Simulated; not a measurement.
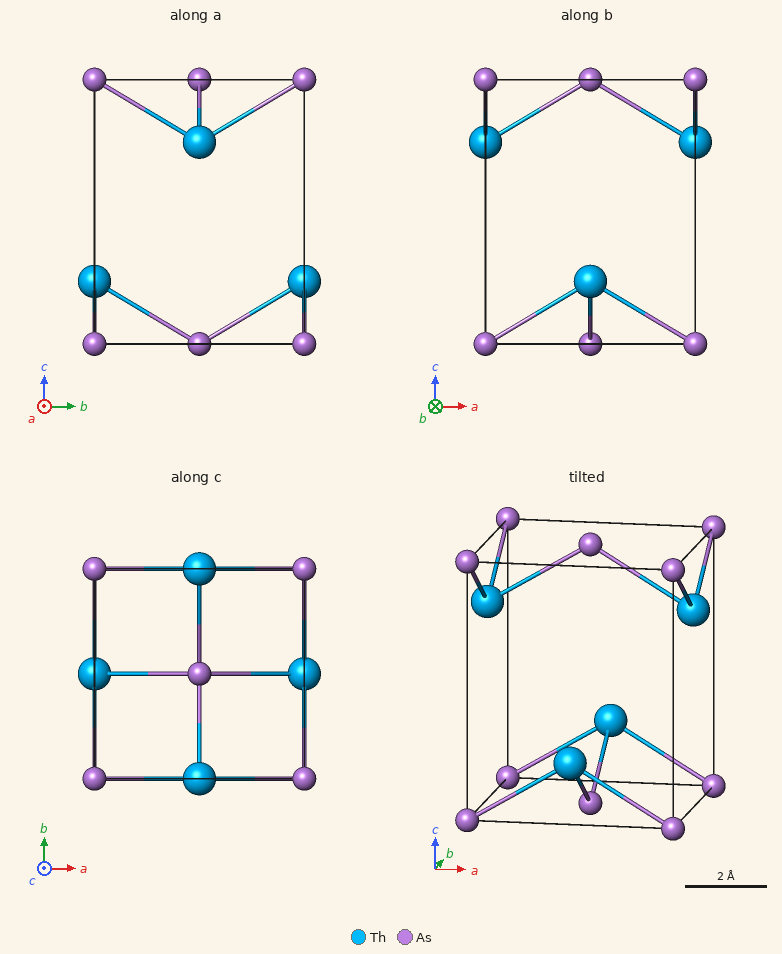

The image is a ball-and-stick drawing of a crystal, viewed along the a axis, along the b axis, along the c axis and slightly off an axis. The conventional unit cell is outlined; an atom on or near a face, edge or corner is repeated at each equivalent position.

Lattice parameters: a = 5.241 Å, b = 5.241 Å, c = 6.604 Å, α = 90.00°, β = 90.00°, γ = 90.00°.

Set out the cell and atoms as a table of Wyckoff sites, with free fractional coordinates to two decimals.

Space group P4/nmm:1 (No. 129).
| atom | site | x | y | z |
| --- | --- | --- | --- | --- |
| Th | 2c | 0.50 | 0.00 | 0.24 |
| As | 2a | 0.00 | 0.00 | 0.00 |

Provenance: a structure type filled with these elements by a generator (whether the compound takes this form wasn't checked). Earlier steps of the study may have refined or changed the cell and positions. It went into a calculation with the program.

At this level of theory the cell isn't at rest (stretched, at -7 GPa and force components up to 1.9 eV/Å), so its distances can differ from those at equilibrium, the more so the softer the solid.

The PBE single point behind this (4 atoms in its input) needed 5.1 s (wall time) on 2 threads of Arm Neoverse V2, with a peak memory of 0.46 GiB. Launch command: `dft run input.yaml --threads 2 --pin off --max-ram 3072MiB --backend cpu --events-out ev --progress --plain --runs-dir out`. The host was shared, and the program was a development build.
